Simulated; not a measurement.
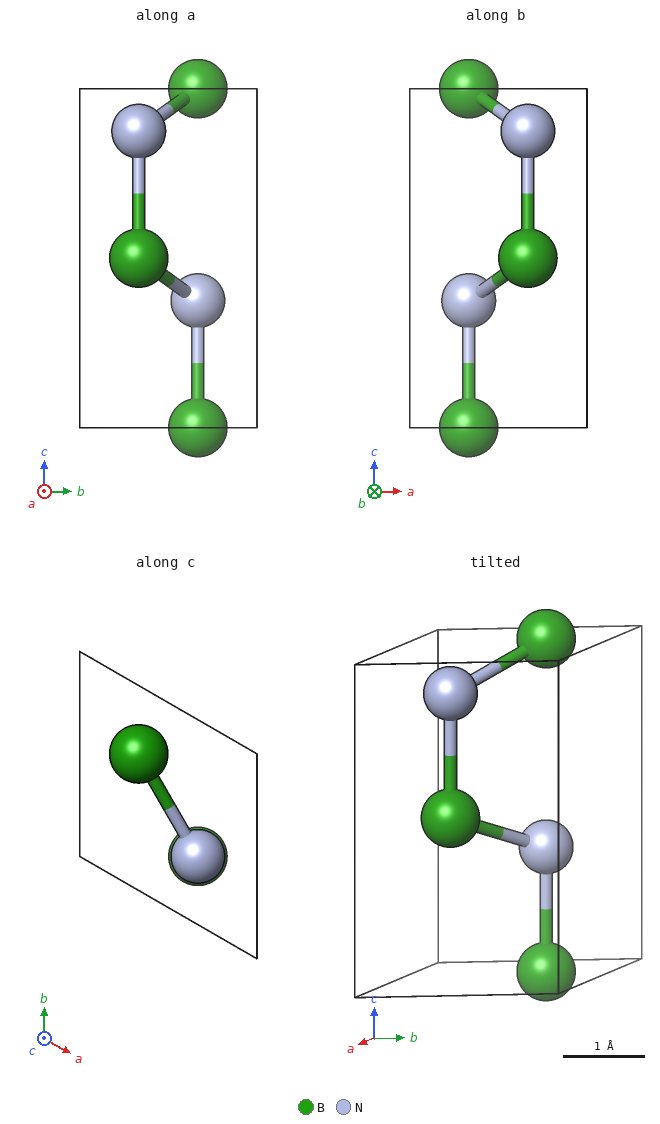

A ball-and-stick rendering, viewed along the a axis, along the b axis, along the c axis and slightly off an axis. One conventional unit cell is framed, with atoms on its boundary repeated.

Lattice parameters: a = 2.5545 Å, b = 2.5545 Å, c = 4.2246 Å, α = 90.000°, β = 90.000°, γ = 120.000°.

Write down what is shown as a CIF with its space group and independent sites.

Answer.
```cif
data_structure
_symmetry_space_group_name_H-M 'P 63 m c'
_symmetry_Int_Tables_number 186
_cell_length_a 2.5545
_cell_length_b 2.5545
_cell_length_c 4.2246
_cell_angle_alpha 90.000
_cell_angle_beta 90.000
_cell_angle_gamma 120.000
_cell_volume 23.87
loop_
_atom_site_label
_atom_site_type_symbol
_atom_site_symmetry_multiplicity
_atom_site_Wyckoff_symbol
_atom_site_fract_x
_atom_site_fract_y
_atom_site_fract_z
_atom_site_occupancy
B1 B 2 b 0.3333 0.6667 0.0002 1
N1 N 2 b 0.3333 0.6667 0.3748 1
```

Its origin is a structure type filled with these elements by a generator (whether the compound takes this form wasn't checked). Relaxation method: DFT PBE, scalar-relativistic, plane waves, PAW.

Run time: the PBE cell relaxation behind this (4 atoms in its input) took 33 s (wall time) on one thread of Arm Neoverse N1, with a peak memory of 0.3 GiB. Command: `dft run input.yaml --threads 1 --pin off --max-ram 2560MiB --backend cpu --events-out ev --progress --plain --runs-dir out`. The host was shared with other jobs. The program was a development build.
